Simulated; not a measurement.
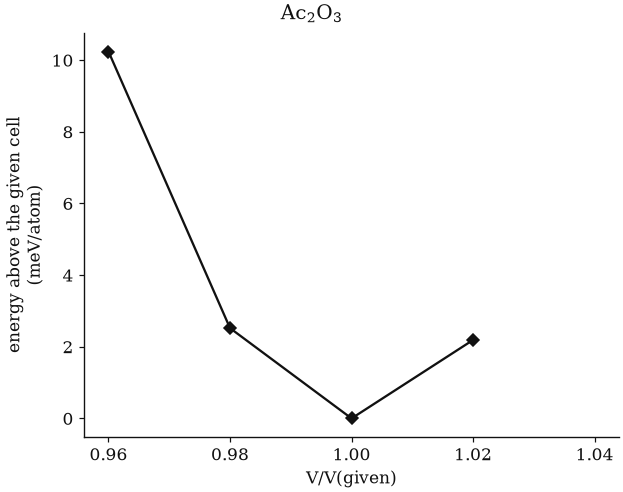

Plotted: energy above the given cell against V/V(given) for Ac₂O₃, space group P-3m1 (No. 164) (cell built by us, not taken from a database).

Cell as given: a = 4.086 Å, b = 4.086 Å, c = 6.257 Å, α = 90.00°, β = 90.00°, γ = 120.00°; 5 atoms.

How it was computed, with an electronic-structure code: plane-wave density functional theory, PAW datasets, Gaussian smearing 0.05 eV: equation of state, the given zero-pressure cell scaled in volume with shape and atoms relaxed (as far as symmetry leaves them free). Level: r2SCAN with rVV10, no spin polarisation. The state reached is without moments.

- exact exchange fraction: 0
- fraction rule: fixed
- exchange screening: 0 1/Å
- wave cutoff: 600 eV
- k mesh: 6×6×4

V(given) is 18.09 Å³/atom.

The point at V/V(given) 1.04 is left out of the plot. What does the calculation give there?

```tsv
V/V(given)	energy above the given cell (meV/atom)
1.04	8.68
```

Limits of the calculation: no spin-orbit coupling, which matters for these elements.

Run times: 5 of the runs behind this (inputs of 5 atoms) needed 11 to 17 s of wall time each (median 16 s), on 8 threads of Arm Neoverse V2. The hosts were shared, so the times are rough. The program was a development build.
